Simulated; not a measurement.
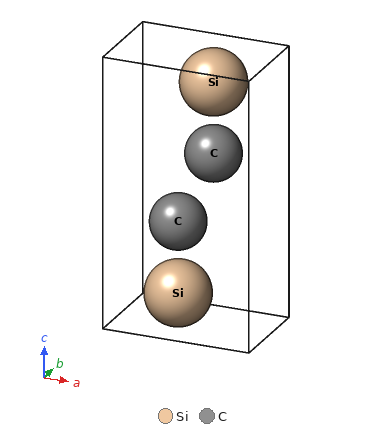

A spheres-only rendering, viewed slightly off an axis. The edges of the simulation cell are marked.

```xyz
4
Lattice="3.8425 0.0000 0.0000 -1.9213 3.3277 0.0000 0.0000 0.0000 5.4176" Properties=species:S:1:pos:R:3 pbc="T T T"
Si   -0.0002    2.2186    0.4063
Si    1.9214    1.1091    5.0113
C    -0.0002    2.2186    1.8310
C     1.9214    1.1091    3.5867
```

The calculation used an electronic-structure code, DFT, PAW plane waves, HSE06, with a basis cut at 420 eV, a 3×3×2 k-point grid, Fermi-Dirac smearing of 0.1 eV, no spin polarisation. The pressure of the cell is 37 GPa.

Q: How charged are the atoms, by the Bader scheme?

A: Si +1.24 e; C -1.24 e.

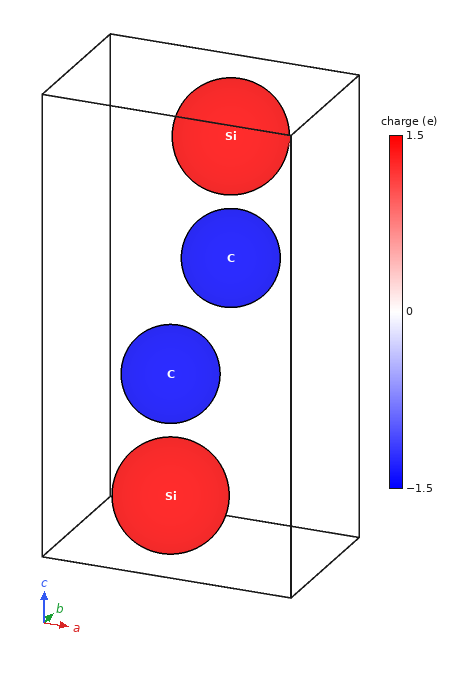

The atoms coloured by those charges.

The model is a generated cell, made by putting these elements into a known structure type (the compound may or may not exist in this form); its atoms and cell weren't optimised. It went into a calculation with the program.

At this level of theory the cell isn't at rest (compressed, at 37 GPa and force components up to 20.5 eV/Å), so its distances can differ from those at equilibrium, the more so the softer the solid.

Cost: the run behind this (4 atoms in its input) needed 39 s on 2 threads (processor not recorded). The program was a development build.
